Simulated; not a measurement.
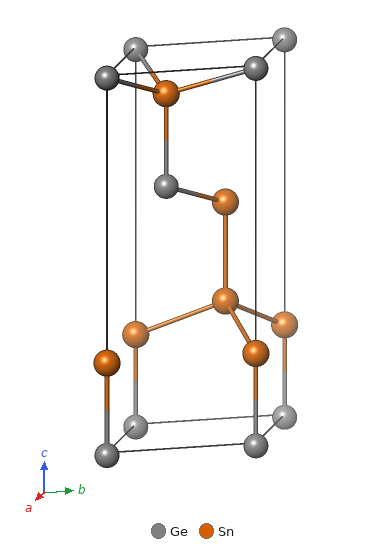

The crystal in a ball-and-stick representation, seen slightly off an axis. The conventional unit cell is drawn as a box.

Sn₂Ge, space group P3m1 (No. 156), a = 4.46 Å, b = 4.46 Å, c = 10.83 Å, α = 90.00°, β = 90.00°, γ = 120.00°.

Theory: difference of finished runs, DFT, PBE with spin-orbit coupling, plane waves, PAW. Numerical settings: a 420 eV plane-wave basis.

Is it conducting or gapped at this level?

Answer. A semiconductor at this level, with a gap of 0.17 eV.

Origin of the cell: a structure type filled with these elements by a generator (whether the compound takes this form wasn't checked). Earlier steps of the study may have refined or changed the cell and positions. It was run through an electronic-structure code as a DFT input.
